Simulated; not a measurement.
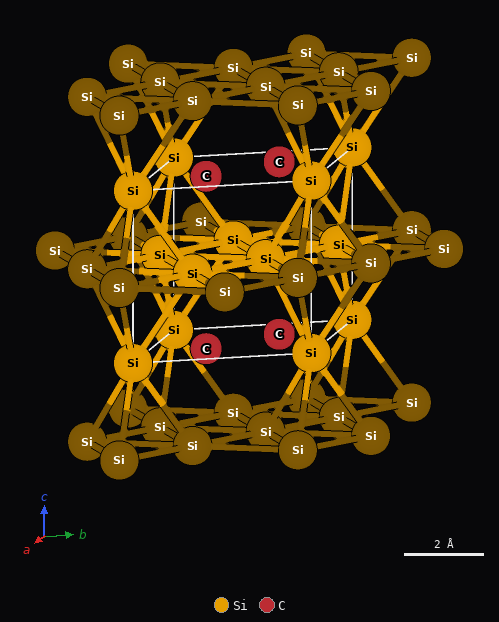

Fig. 1: The structure (ball-and-stick view of the cell of the calculation, seen slightly off an axis; neighbours outside the cell are drawn fainter). An atom can appear more than once, as a periodic image.

# Single-point calculation of Si2C

- system: Si2C (P-62m, 6 atoms in the cell)
- method: DFT PBE, scalar-relativistic, plane waves, PAW, spin-polarised

The structure was made by a generator, so it may or may not be a known phase. Figures and captions count atoms from 1; the log counts them from 0 in places.

**Output**
```
Engine: dft, x86_64-unknown-linux-gnu
Pseudopotentials: kind: paw
Pseudopotential: Si, paw, valence charge 4, recommended cutoff 420 eV (normal), Si.paw
Pseudopotential: C, paw, valence charge 4, recommended cutoff 420 eV (normal), C.paw
Functional definition: PBE
  parameter kappa = 0.804
  parameter beta = 0.06672455060314922
  exchange = pbe_x(kappa = kappa, mu = beta*pi^2/3)
  correlation = pbe_c(beta = beta)
Crystal: 6 atoms, lattice volume = 86.412 Å³
Basis set: ecut = 420 eV, 1701 PW (Γ), exchange–correlation on 64×64×60 points (8 copies of the dense FFT grid, shifted against one another)
Bands: 19, of which v1, the nominal top of the filled ones, is band 12 counted from 1 (11 counted from 0)
Symmetry: 12 space group operations
Space group: P-62m (ITA 189), of the structure as read, at distance tolerance 4.4e-5 Å
Magnetic group: BNS 189.221 (UNI 1451), of the structure as read, at distance tolerance 4.4e-5 Å
k-points: 21 of 144 (time reversal used)
Non-local potential: Si, projectors of the file, l = 0: 2, l = 1: 2, l = 2: 2
Non-local potential: C, projectors of the file, l = 0: 2, l = 1: 2, l = 2: 1
PAW form: soft (Blöchl's): semilocal exchange-correlation on the pseudo side does not see the compensation charge
PAW one-centre angular grid: Si, 110 points (default); XC on 64 Gauss nodes
PAW one-centre angular grid: C, 110 points (default); XC on 64 Gauss nodes
Initial density: superposition of atomic densities (chi_scale 0.1, normalization cell, long waves kept (reshape's long-wave potential 0.03 eV rms))
Starting moments: Σ|m| = 2 μB on 2 of 6 sites
Initial wavefunctions: pseudopotential atomic-orbital guess
Functional: x = pbe(κ = 0.804, μ = 0.2195149727645171), c = pbe(β = 0.06672455060314922)
iter 1 solved again at ethr=1.88e-3 eV; its pass at ethr=3.10e-3 eV (dr2=4.52e-1 eV) is discarded
SCF iter   1: F=—  HF=-3033.676277 eV  |F-HF|=—  |Δ(HF+E_count)|=         —  Δρ=1.84e-2 (↑1.84e-2 ↓1.59e-2)  dr2=4.60e-1  dr2_m=1.39e-1  M=0.858 μB ∫|m|=1.128 μB  β_m=0.30  ethr=1.88e-3  ⟨swp⟩=1.0  Hψ=5366  notcnv=0
preconditioner: auto → Kerker (q_TF=auto, 2.204 Å⁻¹)  [metal: Δε(μ)=0.021 eV  Ē_g=7.595 eV  σ=0.100 eV  W_gap=0.12  n_scr=20 (ndim 8)  ℏωp=19.6 eV  f_vac=0.000  D(μ)=3.08/eV (n_scr^D=20)]
spin=Collinear: Kerker preconditioning applied to the charge; magnetization (m = ρ↑ − ρ↓) channel mixes plain (no charge-response kernel on spin).
SCF iter   2: F=—  HF=-3033.705114 eV  |F-HF|=—  |Δ(HF+E_count)|=   2.88e-2  Δρ=1.48e-2 (↑1.48e-2 ↓1.32e-2)  dr2=2.68e-1  dr2_m=9.92e-2  M=0.737 μB ∫|m|=1.006 μB  β_m=0.30  ethr=1.88e-3  ⟨swp⟩=1.0  Hψ=798  notcnv=0
SCF iter   3: F=—  HF=-3033.688952 eV  |F-HF|=—  |Δ(HF+E_count)|=   1.62e-2  Δρ=9.81e-3 (↑8.76e-3 ↓9.81e-3)  dr2=5.07e-3  dr2_m=6.76e-2  M=0.636 μB ∫|m|=0.904 μB  β_m=0.30  ethr=1.12e-3  ⟨swp⟩=2.5  Hψ=1494  notcnv=0
SCF iter   4: F=—  HF=-3033.724076 eV  |F-HF|=—  |Δ(HF+E_count)|=   3.51e-2  Δρ=7.97e-3 (↑7.97e-3 ↓7.82e-3)  dr2=9.55e-4  dr2_m=4.92e-2  M=0.563 μB ∫|m|=0.809 μB  β_m=0.30  ethr=2.11e-5  ⟨swp⟩=2.1  Hψ=1266  notcnv=0
SCF iter   5: F=—  HF=-3033.748768 eV  |F-HF|=—  |Δ(HF+E_count)|=   2.47e-2  Δρ=6.74e-3 (↑6.74e-3 ↓6.51e-3)  dr2=5.54e-4  dr2_m=3.47e-2  M=0.517 μB ∫|m|=0.730 μB  β_m=0.30  ethr=3.98e-6  ⟨swp⟩=2.0  Hψ=1277  notcnv=0
SCF iter   6: F=—  HF=-3033.765674 eV  |F-HF|=—  |Δ(HF+E_count)|=   1.69e-2  Δρ=5.67e-3 (↑5.44e-3 ↓5.67e-3)  dr2=1.09e-4  dr2_m=2.44e-2  M=0.481 μB ∫|m|=0.661 μB  β_m=0.30  ethr=2.31e-6  ⟨swp⟩=2.1  Hψ=1296  notcnv=0
SCF iter   7: F=—  HF=-3033.777610 eV  |F-HF|=—  |Δ(HF+E_count)|=   1.19e-2  Δρ=4.82e-3 (↑4.82e-3 ↓4.70e-3)  dr2=4.11e-5  dr2_m=1.80e-2  M=0.447 μB ∫|m|=0.597 μB  β_m=0.30  ethr=4.54e-7  ⟨swp⟩=2.0  Hψ=1297  notcnv=0
SCF iter   8: F=—  HF=-3033.786225 eV  |F-HF|=—  |Δ(HF+E_count)|=   8.62e-3  Δρ=4.16e-3 (↑4.16e-3 ↓4.06e-3)  dr2=2.57e-5  dr2_m=1.34e-2  M=0.414 μB ∫|m|=0.542 μB  β_m=0.30  ethr=1.71e-7  ⟨swp⟩=2.6  Hψ=1469  notcnv=0  defer=2
Mixer restart at iter 8: flushing history
spin-set hold released at iteration 8 (site moments contracting): the magnetisation degrees of freedom join the quasi-Newton model from the next iteration; the mixer history was flushed
SCF iter   9: F=—  HF=-3033.792605 eV  |F-HF|=—  |Δ(HF+E_count)|=   6.38e-3  Δρ=3.64e-3 (↑3.64e-3 ↓3.54e-3)  dr2=2.89e-5  dr2_m=1.02e-2  M=0.384 μB ∫|m|=0.493 μB  β_m=0.31  ethr=1.07e-7  ⟨swp⟩=3.0  Hψ=1506  notcnv=0  defer=2
SCF iter  10: F=—  HF=-3033.807719 eV  |F-HF|=—  |Δ(HF+E_count)|=   1.51e-2  Δρ=2.10e-3 (↑2.10e-3 ↓2.05e-3)  dr2=2.75e-5  dr2_m=3.40e-3  M=0.264 μB ∫|m|=0.320 μB  β_m=0.71  ethr=1.07e-7  ⟨swp⟩=3.2  Hψ=1836  notcnv=0  defer=7
SCF iter  11: F=—  HF=-3033.816470 eV  |F-HF|=—  |Δ(HF+E_count)|=   8.75e-3  Δρ=3.62e-4 (↑2.99e-4 ↓3.62e-4)  dr2=1.46e-5  dr2_m=8.29e-5  M=0.045 μB ∫|m|=0.052 μB  β_m=0.85  ethr=1.07e-7  ⟨swp⟩=3.4  Hψ=1992  notcnv=0  defer=21
SCF iter  12: F=—  HF=-3033.816675 eV  |F-HF|=—  |Δ(HF+E_count)|=   2.05e-4  Δρ=1.27e-4 (↑1.27e-4 ↓9.51e-5)  dr2=6.05e-6  dr2_m=8.85e-6  M=0.012 μB ∫|m|=0.014 μB  β_m=0.93  ethr=6.09e-8  ⟨swp⟩=2.3  Hψ=1434  notcnv=0  defer=25
SCF iter  13: F=—  HF=-3033.816697 eV  |F-HF|=—  |Δ(HF+E_count)|=   2.19e-5  Δρ=6.74e-5 (↑4.30e-5 ↓6.74e-5)  dr2=8.48e-6  dr2_m=1.40e-6  M=0.005 μB ∫|m|=0.006 μB  β_m=0.86  ethr=2.52e-8  ⟨swp⟩=2.0  Hψ=1251  notcnv=0  defer=25
SCF iter  14: F=—  HF=-3033.816699 eV  |F-HF|=—  |Δ(HF+E_count)|=   2.16e-6  Δρ=1.66e-5 (↑1.66e-5 ↓1.58e-5)  dr2=2.39e-8  dr2_m=2.04e-7  M=0.002 μB ∫|m|=0.003 μB  β_m=0.93  ethr=4.17e-10  ⟨swp⟩=6.5  Hψ=4456  notcnv=0
iter 15 did not close the SCF: its close was put off for a magnetic moment that had not settled (scf_convergence_deferred on its scf_iter line)
SCF iter  15: F=-3033.816700 eV  HF=-3033.816700 eV  |F-HF|=2.91e-9  |Δ(HF+E_count)|=   6.09e-7  Δρ=2.44e-6 (↑2.44e-6 ↓1.99e-6)  dr2=8.87e-9  dr2_m=2.92e-9  M=-0.000 μB ∫|m|=0.000 μB  β_m=0.96  ethr=9.97e-11  ⟨swp⟩=5.2  Hψ=3387  notcnv=0
iter 16 did not close the SCF: its close was put off for a magnetic moment that had not settled (scf_convergence_deferred on its scf_iter line)
SCF iter  16: F=-3033.816700 eV  HF=-3033.816700 eV  |F-HF|=1.56e-10  |Δ(HF+E_count)|=   5.46e-9  Δρ=5.48e-7 (↑5.48e-7 ↓4.96e-7)  dr2=1.50e-10  dr2_m=1.94e-10  M=0.000 μB ∫|m|=0.000 μB  β_m=0.98  ethr=3.70e-11  ⟨swp⟩=1.2  Hψ=2219  notcnv=0
SCF iter  17: F=-3033.816700 eV  HF=-3033.816700 eV  |F-HF|=4.55e-12  |Δ(HF+E_count)|=  4.37e-10  Δρ=7.43e-8 (↑7.43e-8 ↓5.87e-8)  dr2=2.46e-12  dr2_m=3.23e-12  M=0.000 μB ∫|m|=0.000 μB  ethr=1.00e-12  ⟨swp⟩=1.0  Hψ=2216  notcnv=0
WARN: the starting moments were not kept: the SCF closed with an absolute magnetisation of 3.6e-6 μB, where they sum to 2 μB in size (2 sites). That is at most 0.1 of that sum. Measured as dr2_m measures the in/out step, that magnetisation stands 1.1e-12 eV from none, at or under the dr2_threshold of 1.0e-7 eV: it is no larger than a step whose dr2_m would equal this threshold. The system may hold no moment; this SCF shows only that its start led to no more than that. To try another start: raise the starting moments (crystal.atoms[].spin, magnetization.per_species, magnetization.initial_magnetization, or on a non-collinear deck that types none of these the spinor_matrix: blocks that start its atoms; where the total moment is fixed, keep their sum and leave initial_magnetization as it is; typed ones take the place of any that the run laid by itself, positive ones on a crystal's lanthanoids without a Hubbard term where scf.initial_density.shell_occupations: [] is typed) or, if the notice of its spin-set hold's release reads "site moments contracting" or "site moments show no strong build", lengthen the hold (scf.mixing.spin_hold: { on: { confirm: 4 } }). Each may lead to a state that holds a moment. A second SCF, from the converged charge density, with the starting moments and any scf.initial_density.shell_occupations laid on it anew, would have followed, and was not run: the deck does not ask for one (magnetization.retry_lost_moments is false, the default). To let it run, set magnetization.retry_lost_moments: true and run the deck again, where that key's refused combinations let it; where memory then withholds it, that run's warning says so.
SCF 1 converged in 17 iterations: F = -3033.816700 eV  dr2 = 2.46e-12
  greatest PAW one-centre occupation: 0.740 electrons in one spin orbital (limit 2), on the C atom at site 4 (counted from 0), in its partial waves of l = 0
```

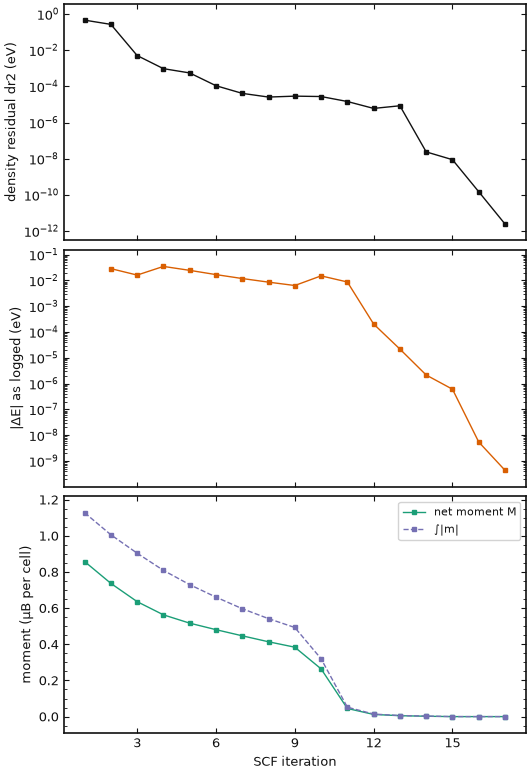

Fig. 2: Convergence of the self-consistent field: density residual dr2, size of the energy change and magnetic moment against the SCF iteration. The residual falls almost steadily, with no more than small rises. The net moment goes from 0.9 to 0.0 μB per cell, and ∫|m| falls to zero.

```
SCF converged after 17 iterations
Magnetization: 0.0000 μB (12.0000 up, 12.0000 down)
Absolute magnetization: 0.0000 μB (∫|ρ↑−ρ↓|, with the PAW one-centre terms)
Spin contamination: 0.0000 ħ² per cell (⟨S²⟩ above its minimum at these occupations)
Per-site moments (μB) at R_I (Å): [(-4.4913779807735864e-7, 1.1246593516950263), (2.434416367740422e-8, 1.1246593516950263), (2.4344163698499667e-8, 1.1246593516950263), (2.4344163705398853e-8, 1.1246593516950263), (3.475893041400967e-7, 1.1246593573555994), (3.4758930413406125e-7, 1.1246593573555994)]
Free energy (F): -3033.816700 eV
Harris-Foulkes:  -3033.816700 eV  (|F-HF|=4.55e-12)
Internal energy: -3033.799899 eV  (E = F + TS)
E sigma→0 (E₀):  -3033.808299 eV
Entropy (-TS):   -0.016801 eV (-2.800 meV/atom)
Fermi energy:    8.010913 eV
--- Per-component energies (eV) ---
  E_band       = 64.266896
  E_kinetic    = 301.014557
  E_local      = -157.059908  (includes V_loc(G=0)·N_el)
  E_nonlocal   = 156.128731
  E_hartree    = 36.710814
  E_xc         = -308.186351
  E_vxc        = -294.379148  (∫ρ·V_xc dr)
  E_paw        = -2241.921312  (= ΣΔE_a)
  E_vpaw       = -14.858992  (= ΣTr[D̂ρ^β])
  E_aug_tail   = 0.000031  (compensation charges beyond the density's cutoff)
  E_ewald      = -820.486461
  E_smearing   = -0.016801  (= −TS)
  E_closure    = 0.000000  (closes the sum)
  Σ components = -3033.816700   (vs F -3033.816700, Δ=0.00e0)
--- Forces (eV/Å), atoms counted from 1 ---
  atom   1  Si     0.00000000    -0.00000000     0.00000000
  atom   2  Si     0.51098654     0.00000000     0.00000000
  atom   3  Si    -0.25549327     0.44252733     0.00000000
  atom   4  Si    -0.25549327    -0.44252733     0.00000000
  atom   5  C      0.00000000     0.00000000     0.00000000
  atom   6  C     -0.00000000     0.00000000     0.00000000
  max |Σ_I F_I| component: 1.85e-16 eV/Å
--- Stress (GPa, compression-positive) ---
      -15.445465       0.000000       0.000000
        0.000000     -15.445465       0.000000
        0.000000       0.000000     -18.547043
  P = ⅓ Tr σ = -16.4793 GPa (-164.793 kbar)
--- Band table (eV; the first three rows and the last of 42) ---
  k-point 0 ↑: bands = ["-5.5983", "-0.1734", "-0.0652", "2.1171", "2.2511", "2.8469", "2.8469", "3.8360", "3.8360", "6.8914", "7.5162", "7.9883", "8.1671", "8.3235", "8.3235", "8.9121", "8.9121", "10.0415", "10.0415"]
  k-point 1 ↑: bands = ["-5.1681", "-1.8800", "0.1170", "1.8890", "3.2724", "3.2724", "4.2312", "4.2312", "4.8578", "5.0147", "5.7923", "6.6343", "6.6343", "7.2162", "7.2162", "9.8847", "11.2035", "11.9459", "11.9459"]
  k-point 2 ↑: bands = ["-3.9289", "-3.8609", "0.3398", "2.6100", "3.7304", "4.1071", "4.3483", "4.3483", "4.7269", "4.7269", "5.2551", "5.2551", "5.6744", "5.6744", "8.7080", "10.2868", "11.4839", "12.4106", "12.4106"]
  k-point 20 ↓: bands = ["-1.9191", "-1.9191", "-1.3804", "-0.8558", "-0.8558", "-0.5530", "5.8002", "5.8002", "6.9583", "6.9583", "7.0021", "7.3536", "9.9660", "10.1020", "10.1020", "11.0965", "11.0965", "12.6291", "12.8054"]
--- Löwdin populations: 6 sites ---
  site symbol       q [e]    m [muB]
     0     Si      3.6970    -0.0000
     1     Si      3.6877     0.0000
     2     Si      3.6877     0.0000
     3     Si      3.6877     0.0000
     4      C      4.4346     0.0000
     5      C      4.4346     0.0000
  spilling = 0.015443 (of n_electrons = 24.000000)
```

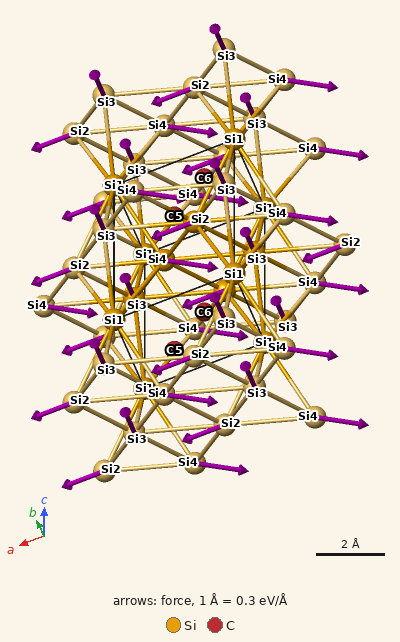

Fig. 3: Forces on the atoms as pink arrows (ball-and-stick view of the cell of the calculation, seen at an oblique angle; neighbours outside the cell are drawn fainter; atoms are numbered from 1 in the order of the input). The largest act on Si2, Si3, Si4 (0.51 eV/Å). The geometry is not a stationary point of this energy.

This output came from the following input.

**Input**
```yaml
crystal:
  lattice:
    - [4.73797089, 0.0, 0.0]
    - [-2.36898545, 4.10320316, 0.0]
    - [0.0, 0.0, 4.44488456]
  atoms:
    - { symbol: Si, position: [0.0, 0.0, 0.0] }
    - { symbol: Si, position: [0.33333333, 0.0, 0.5] }
    - { symbol: Si, position: [0.0, 0.33333333, 0.5] }
    - { symbol: Si, position: [0.66666667, 0.66666667, 0.5] }
    - { symbol: C, position: [0.66666667, 0.33333333, 0.0], spin: 1.0 }
    - { symbol: C, position: [0.33333333, 0.66666667, 0.0], spin: 1.0 }
basis:
  ecutwfc: 420
kpoints:
  mp_grid: { grid: [6, 6, 4] }
hamiltonian:
  xc: pbe
scf:
  occupations: { method: gaussian, width: 0.1 }
  lower_state_search: "off"
output:
  forces: true
  stress: true
  eigenvalues: true
  populations: true
magnetization:
  spin_polarized: true
```

Command:
```bash
dft run input.yaml --threads 1 --pin off --max-ram 2560MiB --backend cpu --events-out ev --progress --plain --runs-dir out
```

**Key numbers**

| quantity | value |
| --- | --- |
| outcome | converged |
| space group (tolerance 0.01 Å) | P-62m (189) |
| electrons treated | 24 |
| free energy | −3033.8167 eV |
| Fermi energy | 8.011 eV |
| gap on the k-point mesh | none (metallic) |
| net moment of the cell | 0.00 μB |
| integrated absolute moment | 0.00 μB |
| pressure | −16.48 GPa |
| largest force (length of the vector) | 0.511 eV/Å |
| hardware | 1 thread of Intel Xeon @ 2.50GHz (Skylake/Cascade Lake), 189 GiB of memory available, shared host |
| wall time | 27 s |
| peak memory | 0.36 GiB |

**Notes**

Warnings of the run: starting moments were lost or changed. The cell is under a tension of 16.5 GPa at this level, so it is not at its volume of zero pressure.
